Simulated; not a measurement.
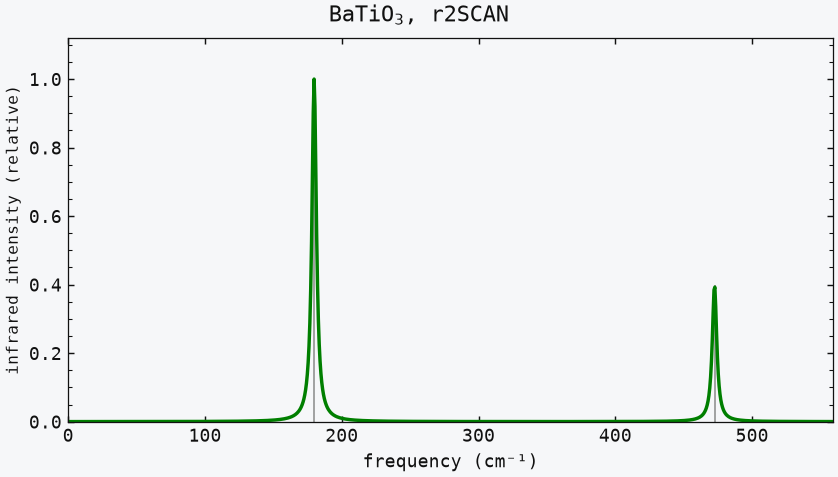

Plotted: infrared spectrum of the zone-centre phonons for BaTiO₃, space group Pm-3m (No. 221) (cell built by us, not taken from a database). Lines are broadened by Lorentzians of 4 cm⁻¹ full width; the spectrum is scaled to its strongest line. These are zero-field (TO) frequencies; inactive modes don't show. Modes with imaginary frequency are left out of the spectrum.

The given structure:
```
Ba Ti O
1.0
     3.99430    0.00000    0.00000
     0.00000    3.99430    0.00000
     0.00000    0.00000    3.99430
Ba Ti O
1 1 3
Direct
  0.00000 0.00000 0.00000
  0.50000 0.50000 0.50000
  0.50000 0.50000 0.00000
  0.50000 0.00000 0.50000
  0.00000 0.50000 0.50000
```

Computed with an electronic-structure code: infrared-active and silent optical phonons at the zone centre of an insulator with atoms at rest in the given cell, intensity summed over the level, zero macroscopic field, imaginary frequencies are negative; PAW. Level: r2SCAN, no spin polarisation.

```tsv
setting	value
wave cutoff	500 eV
k mesh	8×8×8
occupations	fixed
pressure	0 GPa
```

> Which are the strongest infrared lines?

The strongest infrared line is at 179.8 cm⁻¹, followed by 472.5 (40 % of it).

The computed values:

```csv
frequency (cm⁻¹),degeneracy,infrared ((D/Å)²/amu)
-226.5,3,247
179.8,3,8.06
299.3,3,0
472.5,3,3.21
```

Cost: the r2SCAN phonon run behind this took 3.1 min of wall time on 2 threads of AMD EPYC 9R45 (Zen 5), with a peak memory of 4.4 GiB. Launch command: `dft run input.yaml --threads 2 --pin off --max-ram 7168MiB --backend cpu --events-out ev --progress --plain --runs-dir out`. The host was shared with other jobs. The program was a development build.
